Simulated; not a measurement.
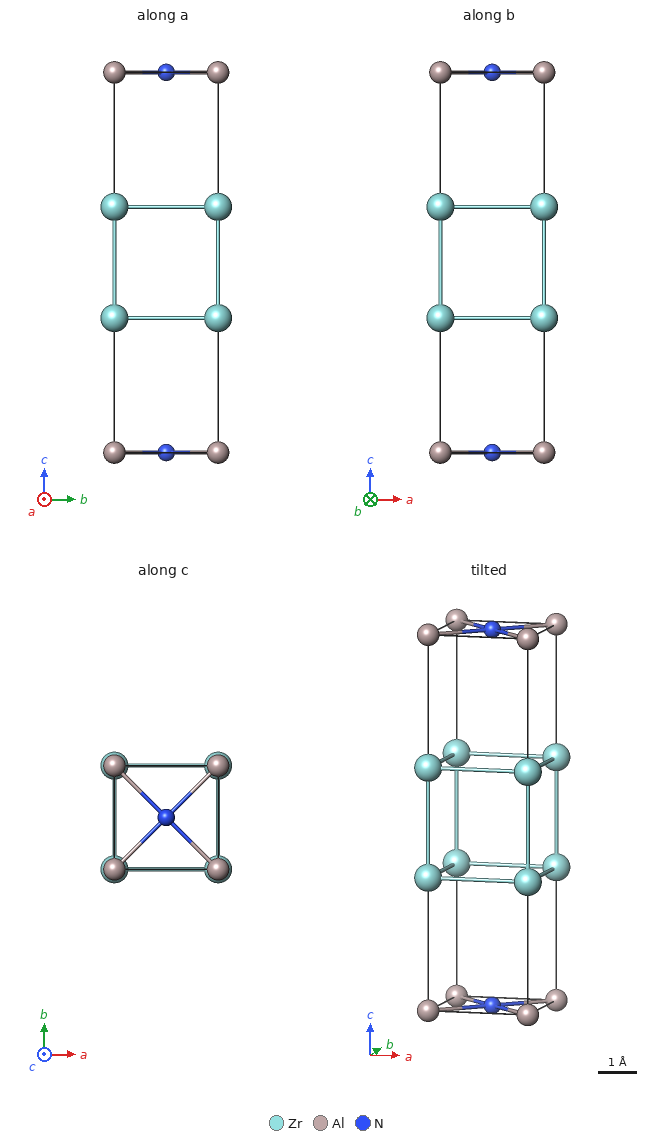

A ball-and-stick rendering, viewed along the a axis, along the b axis, along the c axis and slightly off an axis. The edges of the conventional unit cell are marked.

Lattice parameters: a = 2.7693 Å, b = 2.7693 Å, c = 10.1570 Å, α = 90.000°, β = 90.000°, γ = 90.000°.

Question: Set out the cell and atoms as a CIF in P1 with every atom of the cell, with free fractional coordinates to two decimals.

Answer:
```cif
data_structure
_symmetry_space_group_name_H-M 'P 1'
_symmetry_Int_Tables_number 1
_cell_length_a 2.7693
_cell_length_b 2.7693
_cell_length_c 10.1570
_cell_angle_alpha 90.000
_cell_angle_beta 90.000
_cell_angle_gamma 90.000
_cell_volume 77.89
loop_
_atom_site_label
_atom_site_type_symbol
_atom_site_fract_x
_atom_site_fract_y
_atom_site_fract_z
_atom_site_occupancy
Zr1 Zr 0.00 0.00 0.35 1
Zr2 Zr 0.00 0.00 0.65 1
Al1 Al 0.00 0.00 0.00 1
N1 N 0.50 0.50 0.00 1
```

The cell started as a random cell made by a generator, so it need not be a real form of the compound. It is drawn as it came out of a relaxation with the program, DFT PBE, scalar-relativistic, plane waves, PAW.

Time and hardware: a run of the PBE cell relaxation behind this (4 atoms in its input) took 47 s (wall time) on one thread of AMD EPYC 9R45 (Zen 5), with a peak memory of 0.58 GiB. Launch command: `dft run input.yaml --threads 1 --pin off --max-ram 2560MiB --backend cpu --events-out ev --progress --plain --runs-dir out`. The host was shared, and the program was a development build.
